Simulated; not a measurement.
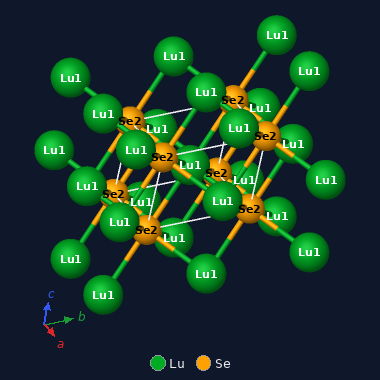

The system is LuSe (Fm-3m, No. 225; 2 atoms in the cell); the picture shows the reference structure. 
- The energy is mapped over two homogeneous strains (x, y and z along the cube axes).
- Coordinates scanned: (1) engineering shear strain xy; (2) equal normal strain along x and y.
- Nothing is relaxed (symmetry fixes all fractional coordinates).
- The grid has 9 × 9 points; 45 points were computed and 36 follow by symmetry.
- Points are written as (first, second).
- All energies are given in meV/atom relative to the lowest grid point.
- These are results of DFT PBEsol, scalar-relativistic, plane waves, PAW, not measurements. Settings: cutoff 420 eV, k-mesh 14×14×14, gaussian smearing 0.15 eV, no spin polarisation.

Its coordinates:

```xyz
2
Lattice="0.0000 2.7758 2.7758 2.7758 0.0000 2.7758 2.7758 2.7758 0.0000" Properties=species:S:1:pos:R:3 pbc="T T T"
Lu    2.7758    2.7758    2.7758
Se    0.0000    0.0000    0.0000
```

Range: engineering shear strain xy from −14.0 to 14.0 %; equal normal strain along x and y from −4 to 4 %.

What landscape does the calculation give?

The lowest grid point is at (0.0 %, 0 %). No other kind of well shows on this grid. The highest grid point, (−14.0 %, −4 %), lies 97 meV/atom above the lowest. Round the minimum the two coordinates are nearly uncoupled.

```tsv
second ↓, first →	−14.0	−10.5	−7.0	−3.5	0.0	3.5	7.0	10.5	14.0
4	53	49	47	47	47	47	47	49	53
3	36	31	28	28	27	28	28	31	36
2	25	18	14	13	13	13	14	18	25
1	18	10	6	4	3	4	6	10	18
0	18	9	3	1	0	1	3	9	18
−1	25	14	8	5	4	5	8	14	25
−2	40	28	20	16	15	16	20	28	40
−3	64	50	41	36	35	36	41	50	64
−4	97	81	72	66	65	66	72	81	97
```

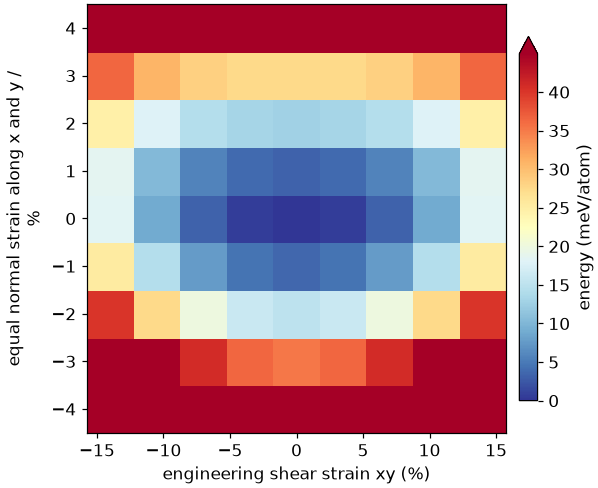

The picture shows one coloured cell a grid point, one colour for all values above the top of the scale.

Each point was launched as `dft run input.yaml --threads 2 --pin off --max-ram 5120MiB --backend cpu --events-out ev --progress --plain --runs-dir out`. Time for the 45 points that were run: 5.2 min on 2 threads of Intel(R) Xeon(R) 6975P-C (Granite Rapids) (shared host).
